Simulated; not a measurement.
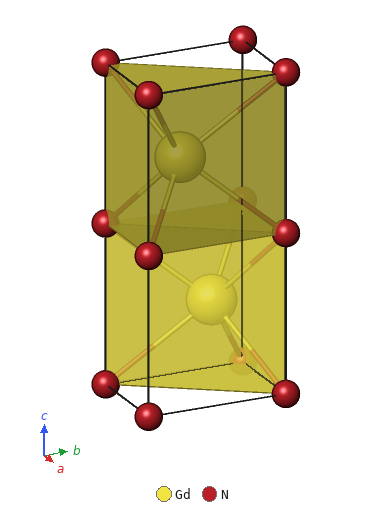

Drawn in the polyhedral manner and seen slightly off an axis. The wireframe shows the conventional unit cell.

GdN, anti-NiAs type, space group P6_3/mmc (No. 194), a = 3.437 Å, b = 3.437 Å, c = 5.965 Å, α = 90.00°, β = 90.00°, γ = 120.00°. Provenance: a structure type filled with these elements by a generator (whether the compound takes this form wasn't checked). Earlier steps of the study, as a rule a relaxation of our own, may have changed the cell and positions, so they can lie some per cent off the listed ones. A calculation with the program used it as input.

This one geometry was computed with an electronic-structure code (DFT, plane waves, PAW) at four levels of theory: PBEsol, LDA, PBE with spin-orbit coupling and r2SCAN.

**Which level gives the highest pressure at this volume, and what does that say about its equilibrium volume?**

Highest: PBE with spin-orbit coupling (-0.2 GPa), which points to the largest equilibrium volume. Lowest, with the smallest volume: LDA (-9.5 GPa). Levels within 0.5 GPa of each other can't be told apart.

**How does the band gap change with the level of theory?**

All levels give a metal.

**Collect the results in a table.**

| level | cutoff (eV) | k-mesh of the run's cell | gap (eV) | pressure (GPa) | absolute moment (μB/atom) |
| --- | --- | --- | --- | --- | --- |
| PBEsol | 420 | 10×10×8 | metal | -5.6 | 3.59 |
| LDA | 420 | 10×10×8 | metal | -9.5 | 3.57 |
| PBE with spin-orbit coupling | 420 | 10×10×8 | metal | -0.2 | 3.56 |
| r2SCAN | 500 | 10×10×8 | metal | -1.2 | 3.63 |

Gaps are taken on the k-mesh, the band path or extra points of each run.

Wall time of the runs with 4 atoms in the input: LDA single point, 10 s; PBEsol single point, 12 s; r2SCAN single point, 41 s; PBE single point with spin-orbit coupling, 2 min. They ran on 2 threads of Arm Neoverse V2. Launch command: `dft run input.yaml --threads 2 --pin off --max-ram 2662MiB --backend cpu --events-out ev --progress --plain --runs-dir out`. This isn't a like-for-like benchmark. The hosts were shared, so the times are rough. The program was a development build.
